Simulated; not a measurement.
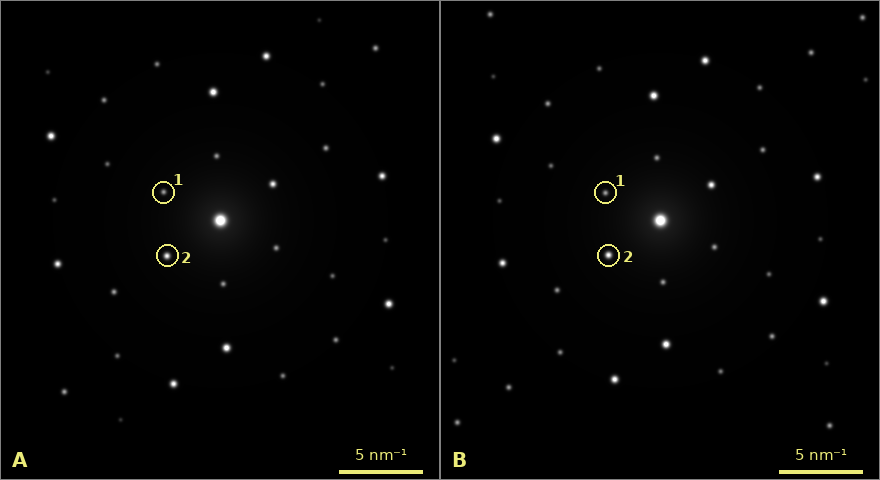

Kinematic electron diffraction patterns (200 kV, B = 0.5 Å², same scale) along [101] of the run's own cell, for the start and the end of one relaxation of TaN with DFT PBE, scalar-relativistic, plane waves, PAW. k mesh 12×12×4. The start is a generated model structure, and the relaxation ends in the nearest stationary point of its symmetry, not necessarily the ground state. Spot 1 is 0 -1 0 and spot 2 is 1 -1 -1 in both.

Start structure:

```yaml
crystal:
  lattice:
    - [3.12987, 0.00000, 0.00000]
    - [-1.56494, 2.71055, 0.00000]
    - [0.00000, 0.00000, 12.69772]
  atoms:
    - { symbol: Ta, position: [0.00000, 0.00000, 0.00000] }
    - { symbol: N, position: [0.66667, 0.33333, 0.10000] }
    - { symbol: Ta, position: [0.33333, 0.66667, 0.20000] }
    - { symbol: N, position: [0.66667, 0.33333, 0.30000] }
    - { symbol: Ta, position: [0.00000, 0.00000, 0.40000] }
    - { symbol: N, position: [0.33333, 0.66667, 0.50000] }
    - { symbol: Ta, position: [0.66667, 0.33333, 0.60000] }
    - { symbol: N, position: [0.00000, 0.00000, 0.70000] }
    - { symbol: Ta, position: [0.33333, 0.66667, 0.80000] }
    - { symbol: N, position: [0.66667, 0.33333, 0.90000] }
```

> Which pattern belongs to the start structure, and which to the relaxed one?

B is the start: its cell gives d(1) = 2.711 Å, d(2) = 2.651 Å and an angle of 60.7°. A is the relaxed structure, with d(1) = 2.625 Å (-3.2 %), d(2) = 2.577 Å (-2.8 %) and 60.6°.

> Summarise the relaxation behind the change.

The volume changed by +0.1 % to 10.78 Å³ an atom; with the mean shift removed, the atoms moved by up to 0.11 Å relative to the cell; the space group stayed P-3m1 (No. 164); the free energy fell by 72 meV an atom. Relaxed cell: a = 3.031 Å, b = 3.031 Å, c = 13.550 Å, α = 90.00°, β = 90.00°, γ = 120.00°.

Timing: the PBE cell relaxation behind this (10 atoms in its input) took 3.8 min of wall time on one thread of Arm Neoverse V2, with a peak memory of 0.58 GiB. The command was `dft run input.yaml --threads 1 --pin off --max-ram 2560MiB --backend cpu --events-out ev --progress --plain --runs-dir out`. The host was shared, and the program was a development build.
